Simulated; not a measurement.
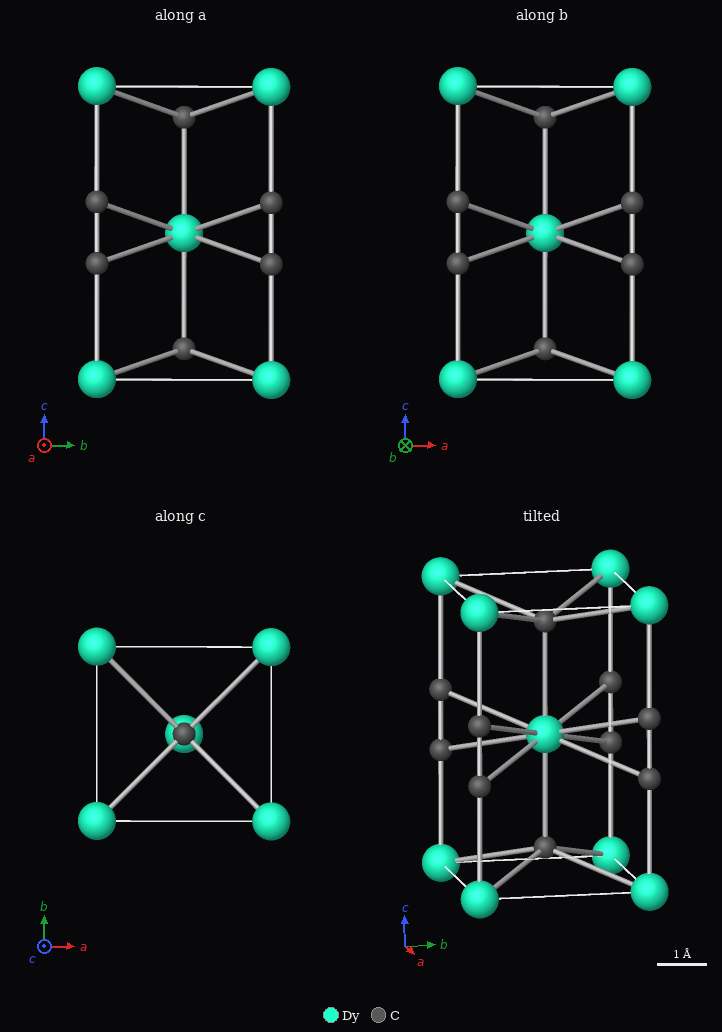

Drawn in the ball-and-stick manner and seen along the a axis, along the b axis, along the c axis and slightly off an axis. One drawn cell (a repeat of the simulation cell) is framed, with atoms on its boundary repeated.

Lattice parameters: a = 3.6302 Å, b = 3.6302 Å, c = 6.1044 Å, α = 90.289°, β = 90.289°, γ = 90.167°.

Question: From the views, write a CIF in P1 with every atom of the cell, with free fractional coordinates to two decimals.

Answer:
```cif
data_structure
_symmetry_space_group_name_H-M 'P 1'
_symmetry_Int_Tables_number 1
_cell_length_a 3.6302
_cell_length_b 3.6302
_cell_length_c 6.1044
_cell_angle_alpha 90.289
_cell_angle_beta 90.289
_cell_angle_gamma 90.167
_cell_volume 80.44
loop_
_atom_site_label
_atom_site_type_symbol
_atom_site_fract_x
_atom_site_fract_y
_atom_site_fract_z
_atom_site_occupancy
Dy1 Dy 0.00 0.00 0.00 1
C1 C 0.00 0.00 0.39 1
C2 C 0.50 0.50 0.11 1
Dy2 Dy 0.50 0.50 0.50 1
C3 C 0.50 0.50 0.89 1
C4 C 0.00 0.00 0.61 1
```

The structure was taken from a structure type filled with these elements by a generator (whether the compound takes this form wasn't checked). The cell was then strained or its atoms displaced on purpose. It was set up as input for a calculation with the program.

The PBE+U fixed-volume relaxation behind this (3 atoms in its input) was stopped at its time limit after 2.1 min of wall time on 2 threads of Arm Neoverse V1, with a peak memory of 1.1 GiB. The command was `dft run input.yaml --threads 2 --pin off --max-ram 2662MiB --backend cpu --events-out ev --progress --plain --runs-dir out`. The host was shared, so the time is rough. The program was a development build.
